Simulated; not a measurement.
Hg: single-point calculation

The run: single-point calculation of Hg (Im-3m, 1 atom in the cell). Method and program: DFT, PBE, norm-conserving pseudopotentials, the program's default files, scalar-relativistic, no spin polarisation.

Its volume is 0.95 times that of the source entry. It belongs to a series of runs on one base structure; here: volume scaled by 0.95, norm-conserving files. Figures and captions count atoms from 1; the log counts them from 0 in places.

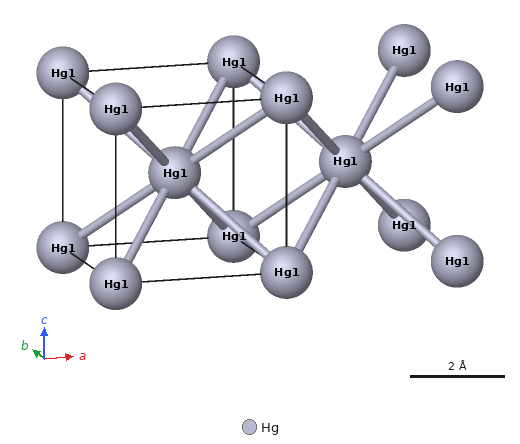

The structure as given in the input (ball-and-stick view of the cell 2 times as large as that of the calculation, set on its symmetry axes, repeated 2 × 1 × 1, seen slightly off an axis; atoms are numbered from 1 in the order of the input). An atom can appear more than once, as a periodic image. Near neighbours in the periodic cell (some may lie outside the picture): Hg has 8 Hg at 3.30 Å.

### Results in brief

```tsv
quantity	value
outcome	converged
space group (tolerance 0.01 Å)	Im-3m (229)
electrons treated	20
free energy	−4530.7672 eV
Fermi energy	11.879 eV
pressure	0.76 GPa
largest force (length of the vector)	under 0.001 eV/Å
hardware	1 thread of Arm Neoverse V1, 112 GiB of memory available, shared host
wall time	6.8 s
peak memory	0.31 GiB
```

Spin–orbit coupling is left out, which matters for Hg.

### Input file
```yaml
crystal:
  lattice:
    - [-1.904931051, 1.904931051, 1.904931051]
    - [1.904931051, -1.904931051, 1.904931051]
    - [1.904931051, 1.904931051, -1.904931051]
  atoms:
    - { symbol: Hg, position: [0.0, 0.0, 0.0] }
kpoints:
  mp_grid: { grid: [14, 14, 14] }
scf:
  occupations: { method: fermi_dirac, width: 0.1 }
hamiltonian:
  xc: pbe
  pseudopotentials: { kind: nc }
output:
  forces: true
  stress: true
  eigenvalues: true
```

Run as:
```bash
dft run input.yaml --threads 1 --pin off --max-ram 2048MiB --backend cpu --events-out ev --progress --plain --runs-dir out
```

### Log
```
Engine: dft, aarch64-unknown-linux-gnu
Pseudopotentials: kind: nc
Pseudopotential: Hg, nc, valence charge 20, recommended cutoff 897.975746 eV (normal), Hg.nc.paw
Functional definition: PBE
  parameter kappa = 0.804
  parameter beta = 0.06672455060314922
  exchange = pbe_x(kappa = kappa, mu = beta*pi^2/3)
  correlation = pbe_c(beta = beta)
Crystal: 1 atoms, lattice volume = 27.650 Å³
Basis set: ecut = 897.975746 eV, 1721 PW (Γ), exchange–correlation on 72×72×72 points (8 copies of the dense FFT grid, shifted against one another)
Bands: 14, of which v1, the nominal top of the filled ones, is band 10 counted from 1 (9 counted from 0)
Symmetry: 48 space group operations
Space group: Im-3m (ITA 229), of the structure as read, at distance tolerance 3.0e-5 Å
k-points: 104 of 2744
Non-local potential: Hg, projectors of the file, l = 0: 2, l = 1: 2, l = 2: 2, l = 3: 1
Initial density: superposition of atomic densities (chi_scale 0.1, normalization cell)
Initial wavefunctions: pseudopotential atomic-orbital guess
Functional: x = pbe(κ = 0.804, μ = 0.2195149727645171), c = pbe(β = 0.06672455060314922)
SCF iter   1: F=—  HF=-4530.783873 eV  |F-HF|=—  |Δ(HF+E_count)|=         —  Δρ=1.28e-2  dr2=6.90e-2  ethr=3.10e-3  ⟨swp⟩=6.2  Hψ=9070  notcnv=0
preconditioner: auto → Kerker (q_TF=auto, 2.585 Å⁻¹)  [metal: Δε(μ)=0.107 eV  Ē_g=13.855 eV  σ=0.100 eV  W_gap=0.26  n_scr=12 (ndim 8)  ℏωp=24.5 eV  f_vac=0.000  D(μ)=0.21/eV (n_scr^D=0)]
SCF iter   2: F=—  HF=-4530.769739 eV  |F-HF|=—  |Δ(HF+E_count)|=   1.41e-2  Δρ=7.31e-3  dr2=1.90e-2  ethr=3.45e-4  ⟨swp⟩=2.6  Hψ=3025  notcnv=0
SCF iter   3: F=—  HF=-4530.766842 eV  |F-HF|=—  |Δ(HF+E_count)|=   2.90e-3  Δρ=2.14e-3  dr2=1.61e-3  ethr=9.49e-5  ⟨swp⟩=2.1  Hψ=2025  notcnv=0
SCF iter   4: F=—  HF=-4530.767162 eV  |F-HF|=—  |Δ(HF+E_count)|=   3.20e-4  Δρ=5.08e-4  dr2=4.71e-5  ethr=8.07e-6  ⟨swp⟩=2.0  Hψ=2092  notcnv=0
SCF iter   5: F=—  HF=-4530.767238 eV  |F-HF|=—  |Δ(HF+E_count)|=   7.63e-5  Δρ=1.01e-4  dr2=1.74e-6  ethr=2.35e-7  ⟨swp⟩=2.1  Hψ=2406  notcnv=0
SCF iter   6: F=-4530.767241 eV  HF=-4530.767241 eV  |F-HF|=7.13e-8  |Δ(HF+E_count)|=   2.60e-6  Δρ=2.01e-5  dr2=4.77e-8  ethr=5.00e-10  ⟨swp⟩=7.8  Hψ=10063  notcnv=0
SCF 1 converged in 6 iterations: F = -4530.767241 eV  dr2 = 4.77e-8
SCF converged after 6 iterations
Free energy (F): -4530.767241 eV
Harris-Foulkes:  -4530.767241 eV  (|F-HF|=7.13e-8)
Internal energy: -4530.760445 eV  (E = F + TS)
E sigma→0 (E₀):  -4530.763843 eV
Entropy (-TS):   -0.006796 eV (-6.796 meV/atom)
Fermi energy:    11.878528 eV
--- Per-component energies (eV) ---
  E_band       = -436.283413
  E_kinetic    = 1291.656761
  E_local      = -3636.586899  (includes V_loc(G=0)·N_el)
  E_nonlocal   = 171.953757
  E_hartree    = 1143.401596
  E_xc         = -750.237196
  E_vxc        = -550.112808  (∫ρ·V_xc dr)
  E_ewald      = -2750.948464
  E_smearing   = -0.006796  (= −TS)
  E_closure    = 0.000000  (closes the sum)
  Σ components = -4530.767241   (vs F -4530.767241, Δ=0.00e0)
--- Forces (eV/Å), atoms counted from 1 ---
  atom   1  Hg     0.00000000    -0.00000000    -0.00000000
  max |Σ_I F_I| component: 2.42e-31 eV/Å
--- Stress (GPa, compression-positive) ---
        0.762682      -0.000000      -0.000000
        0.000000       0.762682      -0.000000
       -0.000000      -0.000000       0.762682
  P = ⅓ Tr σ = 0.7627 GPa (7.627 kbar)
--- Band table (eV; the first three rows and the last of 104) ---
  k-point 0: bands = ["-102.4945", "-50.8495", "-50.8495", "-50.8495", "4.1279", "5.3219", "5.3219", "5.3219", "5.9793", "5.9793", "26.0843", "26.0843", "26.0843", "26.1753"]
  k-point 1: bands = ["-102.4945", "-50.8504", "-50.8498", "-50.8495", "4.2480", "5.3052", "5.3312", "5.3710", "5.9616", "5.9799", "24.7351", "25.6150", "25.6995", "25.9739"]
  k-point 2: bands = ["-102.4944", "-50.8529", "-50.8509", "-50.8494", "4.5729", "5.2586", "5.3856", "5.5116", "5.9222", "5.9819", "22.2332", "24.5770", "24.6224", "25.7054"]
  k-point 103: bands = ["-102.4936", "-50.8645", "-50.8645", "-50.8645", "4.8333", "4.8333", "6.3397", "6.3397", "6.3397", "14.0927", "15.7213", "15.7213", "15.7213", "21.2967"]
```
